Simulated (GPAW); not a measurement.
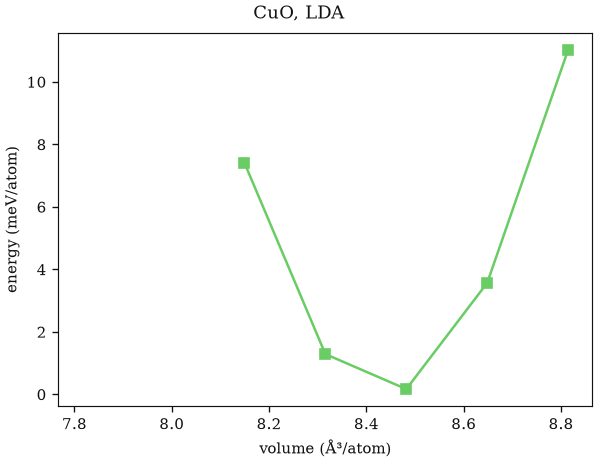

The plot gives the computed energy against volume for CuO, space group Pm-3m (No. 221) (cell built by us, not taken from a database).

The given structure:
```xyz
2
Lattice="2.5526 0.0000 0.0000 0.0000 2.5526 0.0000 0.0000 0.0000 2.5526" Properties=species:S:1:pos:R:3 pbc="T T T"
Cu    0.0000    0.0000    0.0000
O     1.2763    1.2763    1.2763
```

Computed with GPAW 26.7.0: PAW DFT in plane waves, on a grid or in atomic orbitals, no spin polarisation; energies at scaled volumes of the given cell, shape and fractions fixed, counted from the fit's minimum, third-order Birch-Murnaghan fit. Level: LDA.

- k mesh: 10×10×10
- occupations: Fermi–Dirac
- smearing width: 0.05 eV
- potentials: PAW data sets made by gpaw setup for the functional
- wave cutoff: 800 eV
- program settings: basis pw

The points at volume 7.8167 Å³/atom and 7.9830 Å³/atom are left out of the plot. What values does the calculation give there?

```
volume (Å³/atom)  energy (meV/atom)
          7.8167              37.44
          7.9830              19.26
```

Cost: the LDA equation of state behind this (2 atoms in its input) needed 2.5 min (wall time) on one thread of Arm Neoverse V1. The host was shared with other jobs.
